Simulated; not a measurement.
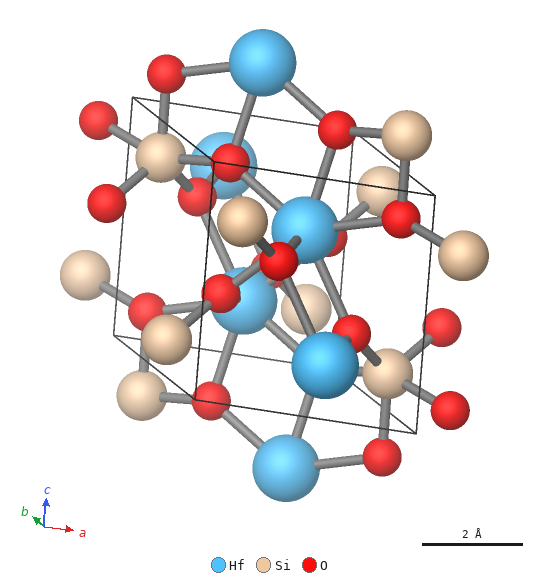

Shown here is a ball-and-stick view of the crystal, taken slightly off an axis. Thin lines show the conventional unit cell, with boundary atoms drawn in all their periodic places. The first bonded neighbours in the surrounding cells are also shown.

HfSiO4, space group P-1 (No. 2), a = 4.653 Å, b = 5.254 Å, c = 5.384 Å, α = 103.12°, β = 100.85°, γ = 94.59°. The structure comes from a structure type filled with these elements by a generator (whether the compound takes this form wasn't checked). Earlier steps of the study may have refined or changed the cell and positions. The program was used for an electronic-structure calculation on it.

This one geometry was computed with an electronic-structure code (DFT, plane waves, PAW) at five levels of theory: r2SCAN, HSE06, PBE with spin-orbit coupling, PBE0 and PBE. It was relaxed beforehand with r2SCAN.

> Which level gives the highest pressure at this volume, and what does that say about its equilibrium volume?

Highest: PBE with spin-orbit coupling (6.4 GPa) and PBE (6.6 GPa), which points to the largest equilibrium volume. Lowest, with the smallest volume: r2SCAN (0.0 GPa), HSE06 (-0.4 GPa) and PBE0 (-0.4 GPa). Levels within 0.5 GPa of each other can't be told apart.

> How does the band gap change with the level of theory?

PBE with spin-orbit coupling: a gap of 4.64 eV, indirect; PBE: a gap of 4.67 eV, indirect; r2SCAN: a gap of 5.19 eV, indirect; HSE06: a gap of 6.38 eV, indirect; PBE0: a gap of 7.15 eV, indirect.

> Collect the results in a table.

| level | cutoff (eV) | k-mesh of the run's cell | gap (eV) | pressure (GPa) |
| --- | --- | --- | --- | --- |
| r2SCAN | 500 | 6×6×6 | 5.19 | 0.0 |
| HSE06 | 420 | 4×4×4 | 6.38 | -0.4 |
| PBE with spin-orbit coupling | 420 | 6×6×6 | 4.64 | 6.4 |
| PBE0 | 420 | 4×4×4 | 7.15 | -0.4 |
| PBE | 420 | 6×6×6 | 4.67 | 6.6 |

Gaps are taken on the k-mesh, the band path or extra points of each run.

Time and hardware: 5 timed runs behind this (inputs of 12 atoms) needed 21 s to 1.8 min of wall time each (median 25 s), on one NVIDIA H100 GPU, with 2 threads of AMD EPYC 7R13 (Zen 3). Among them: PBE band structure, 21 s; r2SCAN single point, 25 s; PBE0 single point, 89 s; HSE06 single point, 1.8 min. Each time covers all that its run computed. The hosts were shared, so the times are rough. The program was a development build.
